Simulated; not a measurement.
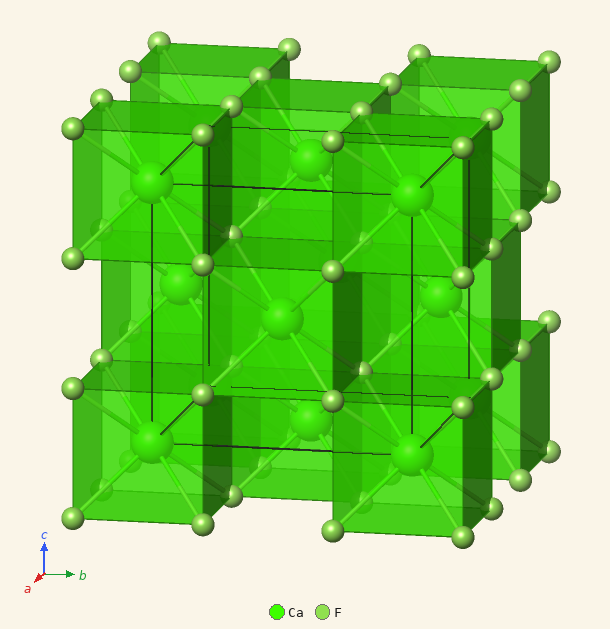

Structure drawing (polyhedral), viewed slightly off an axis. The lines enclose the conventional unit cell; boundary atoms appear with their images. Some neighbours outside the box are added.

CaF2, fluorite (CaF₂ type), space group Fm-3m (No. 225), a = 5.439 Å, b = 5.439 Å, c = 5.439 Å, α = 90.00°, β = 90.00°, γ = 90.00°. Provenance: a structure type filled with these elements by a generator (whether the compound takes this form wasn't checked). Earlier steps of the study may have refined or changed the cell and positions. It was the input of a calculation with the program.

This one geometry was computed with an electronic-structure code (DFT, plane waves, PAW) at three levels of theory: HSE06, r2SCAN and PBE. It was relaxed beforehand with r2SCAN.

Q: Which level gives the highest pressure at this volume, and what does that say about its equilibrium volume?

A: Highest: PBE (3.3 GPa), which points to the largest equilibrium volume. Lowest, with the smallest volume: r2SCAN (0.0 GPa). Levels within 0.5 GPa of each other can't be told apart.

Q: How does the band gap change with the level of theory?

A: PBE: a gap of 7.38 eV, indirect; r2SCAN: a gap of 8.03 eV, indirect; HSE06: a gap of 9.45 eV, indirect.

Q: Collect the results in a table.

A:
| level | cutoff (eV) | k-mesh of the run's cell | gap (eV) | pressure (GPa) |
| --- | --- | --- | --- | --- |
| HSE06 | 420 | 6×6×6 | 9.45 | 1.4 |
| r2SCAN | 500 | 8×8×8 | 8.03 | 0.0 |
| PBE | 420 | 8×8×8 | 7.38 | 3.3 |

Gaps are taken on the k-mesh, the band path or extra points of each run.

Wall times with 3 atoms in the input: PBE single point, 0.65 s on 2 threads; r2SCAN single point, 1.3 s on 2 threads; HSE06 single point, 14 s on one NVIDIA H100 GPU, with 2 threads. They ran on 2 threads of AMD EPYC 7R13 (Zen 3), plus one NVIDIA H100 GPU for one of the runs. Each time covers all that its run computed. The hosts were shared, so the times are rough. The program was a development build.
